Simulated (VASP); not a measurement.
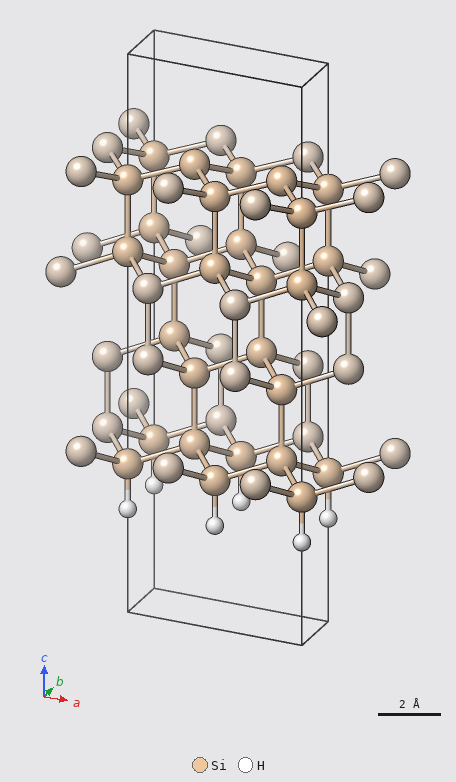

Figure 1. The input geometry (ball-and-stick view of the 2 × 1 repeat of the cell, with the vacuum cut short, seen slightly off an axis; neighbours outside the cell are drawn fainter). Near neighbours in the crystal (not all of them lie inside the picture): Si has 1 H at 1.50 Å and 3 Si at 2.36 Å; Si has 4 Si at 2.32 to 2.39 Å; Si has 3 Si at 2.32 Å; H has 1 Si at 1.50 Å.

**Si$_{8}$H: workfunction calculation (part 1 of 2)**

Si$_{8}$H (slab, 9 atoms in the cell), computed with Kohn-Sham DFT of a periodic cell, PBE, VASP PAW PBE potentials, recommended, no spin polarisation (VASP 6.6.1).

INCAR
```
SYSTEM = Si8H
  ALGO = Normal
  DIPOL = 0.5 0.5 0.500
  EDIFF = 1E-6
  ENCUT = 520
  GGA = PE
  IDIPOL = 3
  ISIF = 2
  ISMEAR = 0
  KPAR = 2
  LASPH = .True.
  LCHARG = .True.
  LDIPOL = .True.
  LREAL = .False.
  LVACPOTAV = .True.
  LVHAR = .True.
  LWAVE = .False.
  NELM = 60
  PREC = Accurate
  SIGMA = 0.05
```

KPOINTS
```
k-points
0
Gamma
  10 10 1
  0 0 0
```

POSCAR
```
Si8H                                    
1.0
    3.8668983000      0.0000000000      0.0000000000
   -1.9334491000      3.3488322000      0.0000000000
    0.0000000000      0.0000000000     29.8297357100
  Si              H             
     8     1
Direct
     0.0000000000000000    0.0000000000000000    0.3545150483512786
     0.6666669999999968    0.3333330000000032    0.3800207772463575
     0.6666669999999968    0.3333330000000032    0.4593020587445287
     0.3333330000000032    0.6666669999999968    0.4857560433737724
     0.3333330000000032    0.6666669999999968    0.5653544094294135
     0.0000000000000000    0.0000000000000000    0.5913261643361573
     0.0000000000000000    0.0000000000000000    0.6713313794677521
     0.6666669999999968    0.3333330000000032    0.6923082357166387
     0.0000000000000000    0.0000000000000000    0.3040953033341039
```

Machine: 2 threads of AMD EPYC (Zen 5), 128 GiB of memory available, shared host.

Launch command:
```bash
cat potpaw_PBE.64/Si/POTCAR potpaw_PBE.64/H/POTCAR > POTCAR
mpirun -np 2 vasp_std > vasp.out
```

OSZICAR
```
N       E                     dE             d eps       ncg     rms          rms(c)
DAV:   1     0.164212663240E+03    0.16421E+03   -0.10837E+04   588   0.114E+03
DAV:   2    -0.316922402315E+02   -0.19590E+03   -0.19015E+03   866   0.191E+02
DAV:   3    -0.458916870017E+02   -0.14199E+02   -0.13990E+02   679   0.545E+01
DAV:   4    -0.464654321430E+02   -0.57375E+00   -0.55851E+00   888   0.128E+01
DAV:   5    -0.464782227824E+02   -0.12791E-01   -0.12787E-01   830   0.200E+00    0.101E+01
DAV:   6    -0.457552321701E+02    0.72299E+00   -0.60173E-01   723   0.425E+00    0.606E+00
DAV:   7    -0.454457330143E+02    0.30950E+00   -0.12927E+00   744   0.838E+00    0.110E+00
DAV:   8    -0.454206058313E+02    0.25127E-01   -0.42018E-01   731   0.460E+00    0.533E-01
DAV:   9    -0.454214663851E+02   -0.86055E-03   -0.71209E-02   854   0.149E+00    0.388E-01
DAV:  10    -0.454211470104E+02    0.31937E-03   -0.91036E-03   716   0.660E-01    0.276E-01
DAV:  11    -0.454206593310E+02    0.48768E-03   -0.33378E-03   752   0.329E-01    0.163E-01
DAV:  12    -0.454204897751E+02    0.16956E-03   -0.62740E-04   848   0.160E-01    0.910E-02
DAV:  13    -0.454201236811E+02    0.36609E-03   -0.10227E-03   716   0.215E-01    0.536E-02
DAV:  14    -0.454202654941E+02   -0.14181E-03   -0.19780E-04   698   0.725E-02    0.293E-02
DAV:  15    -0.454207704745E+02   -0.50498E-03   -0.20304E-04   701   0.786E-02    0.160E-02
DAV:  16    -0.454210577049E+02   -0.28723E-03   -0.10657E-04   701   0.580E-02    0.259E-02
DAV:  17    -0.454212415558E+02   -0.18385E-03   -0.18401E-05   719   0.224E-02    0.121E-02
DAV:  18    -0.454213478134E+02   -0.10626E-03   -0.37225E-06   581   0.120E-02    0.726E-03
DAV:  19    -0.454213988529E+02   -0.51039E-04   -0.13043E-06   523   0.847E-03    0.546E-03
DAV:  20    -0.454214428035E+02   -0.43951E-04   -0.22414E-06   521   0.844E-03    0.386E-03
DAV:  21    -0.454214528880E+02   -0.10084E-04   -0.67566E-07   492   0.465E-03    0.258E-03
DAV:  22    -0.454214570571E+02   -0.41691E-05   -0.27392E-07   437   0.249E-03    0.178E-03
DAV:  23    -0.454214605790E+02   -0.35219E-05   -0.17540E-07   414   0.197E-03    0.111E-03
DAV:  24    -0.454214635634E+02   -0.29844E-05   -0.13843E-07   404   0.183E-03    0.514E-04
DAV:  25    -0.454214656202E+02   -0.20567E-05   -0.84504E-08   394   0.125E-03    0.816E-04
DAV:  26    -0.454214661625E+02   -0.54235E-06   -0.17484E-08   319   0.632E-04
   1 F= -.45421466E+02 E0= -.45418845E+02  d E =-.524326E-02
```

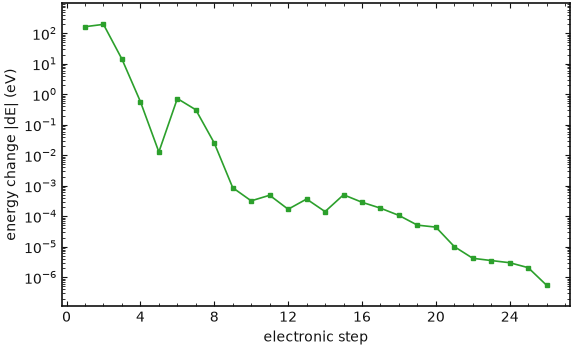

Figure 2. Convergence of the self-consistent field: energy change |dE| against the electronic step. It takes 26 electronic steps. The density is held fixed in the first few steps, and dE rises again when its update begins.

Parts of OUTCAR
```
SYSTEM = Si8H
   EDIFF = 1E-6
   ENCUT = 520
   GGA = PE
   ISIF = 2
   ISMEAR = 0
   LASPH = .True.
   LREAL = .False.
   NELM = 60
   PREC = Accurate

 ion  position               nearest neighbor table
   1  0.000  0.000  0.355-   9 1.50   2 2.36   2 2.36   2 2.36
   2  0.667  0.333  0.380-   1 2.36   1 2.36   1 2.36   3 2.36
   3  0.667  0.333  0.459-   2 2.36   4 2.37   4 2.37   4 2.37
   4  0.333  0.667  0.486-   3 2.37   3 2.37   3 2.37   5 2.37
   5  0.333  0.667  0.565-   6 2.36   6 2.36   6 2.36   4 2.37
   6  0.000  0.000  0.591-   5 2.36   5 2.36   5 2.36   7 2.39
   7  0.000  0.000  0.671-   8 2.32   8 2.32   8 2.32   6 2.39
   8  0.667  0.333  0.692-   7 2.32   7 2.32   7 2.32
   9  0.000  0.000  0.304-   1 1.50

  LATTYP: Found a hexagonal cell.
 ALAT       =     3.8668983000
 C/A-ratio  =     7.7141247056

  Lattice vectors:

 A1 = (   3.8668983000,   0.0000000000,   0.0000000000)
 A2 = (  -1.9334491000,   3.3488322000,   0.0000000000)
 A3 = (   0.0000000000,   0.0000000000,  29.8297357100)

Analysis of symmetry for initial positions (statically):
=====================================================================
 Subroutine PRICEL returns:
 Original cell was already a primitive cell.

 Routine SETGRP: Setting up the symmetry group for a
 hexagonal supercell.

 Subroutine GETGRP returns: Found  6 space group operations
 (whereof  6 operations were pure point group operations)
 out of a pool of 24 trial point group operations.

The static configuration has the point symmetry C_3v.

Analysis of symmetry for dynamics (positions and initial velocities):
=====================================================================
 Subroutine PRICEL returns:
 Original cell was already a primitive cell.

 Routine SETGRP: Setting up the symmetry group for a
 hexagonal supercell.

 Subroutine GETGRP returns: Found  6 space group operations
 (whereof  6 operations were pure point group operations)
 out of a pool of 24 trial point group operations.

The dynamic configuration has the point symmetry C_3v.

 Subroutine INISYM returns: Found  6 space group operations
 (whereof  6 operations are pure point group operations),
 and found     1 'primitive' translations

----------------------------------------------------------------------------------------

                                     Primitive cell

  volume of cell :     386.2830

  direct lattice vectors                    reciprocal lattice vectors
     3.866898300  0.000000000  0.000000000     0.258605198  0.149305775  0.000000000
    -1.933449100  3.348832200  0.000000000     0.000000000  0.298611558  0.000000000
     0.000000000  0.000000000 29.829735710     0.000000000  0.000000000  0.033523596

  length of vectors
     3.866898300  3.866898308 29.829735710     0.298611558  0.298611558  0.033523596

  position of ions in fractional coordinates (direct lattice)
     0.000000000  0.000000000  0.354515048
     0.666667000  0.333333000  0.380020777
     0.666667000  0.333333000  0.459302059
     0.333333000  0.666667000  0.485756043
     0.333333000  0.666667000  0.565354409
     0.000000000  0.000000000  0.591326164
     0.000000000  0.000000000  0.671331379
     0.666667000  0.333333000  0.692308236
     0.000000000  0.000000000  0.304095303

  ion indices of the primitive-cell ions
   primitive index   ion index
                 1           1
                 2           2
                 3           3
                 4           4
                 5           5
                 6           6
                 7           7
                 8           8
                 9           9

----------------------------------------------------------------------------------------

 KPOINTS: k-points

Automatic generation of k-mesh.
 Grid dimensions read from file:
 generate k-points for:   10   10    1

 Generating k-lattice:

  Cartesian coordinates                     Fractional coordinates (reciprocal lattice)
     0.025860520  0.014930578  0.000000000     0.100000000 -0.000000000  0.000000000
     0.000000000  0.029861156  0.000000000     0.000000000  0.100000000  0.000000000
     0.000000000  0.000000000  0.033523596     0.000000000  0.000000000  1.000000000

  Length of vectors
     0.029861156  0.029861156  0.033523596

  Shift w.r.t. Gamma in fractional coordinates (k-lattice)
     0.000000000  0.000000000  0.000000000

 Subroutine IBZKPT returns following result:
 ===========================================

 Found     14 irreducible k-points:

 Following reciprocal coordinates:
            Coordinates               Weight
  0.000000  0.000000  0.000000      1.000000
  0.100000 -0.000000  0.000000      6.000000
  0.200000 -0.000000  0.000000      6.000000
  0.300000  0.000000  0.000000      6.000000
  0.400000 -0.000000  0.000000      6.000000
  0.500000 -0.000000  0.000000      3.000000
  0.100000  0.100000  0.000000      6.000000
  0.200000  0.100000  0.000000     12.000000
  0.300000  0.100000  0.000000     12.000000
  0.400000  0.100000  0.000000     12.000000
  0.200000  0.200000  0.000000      6.000000
  0.300000  0.200000  0.000000     12.000000
  0.400000  0.200000  0.000000      6.000000
  0.300000  0.300000  0.000000      6.000000
```

Run time: the VASP run behind this took 66 s of wall time on 2 MPI ranks of AMD EPYC 9R45 (Zen 5). The machine was shared with other jobs.
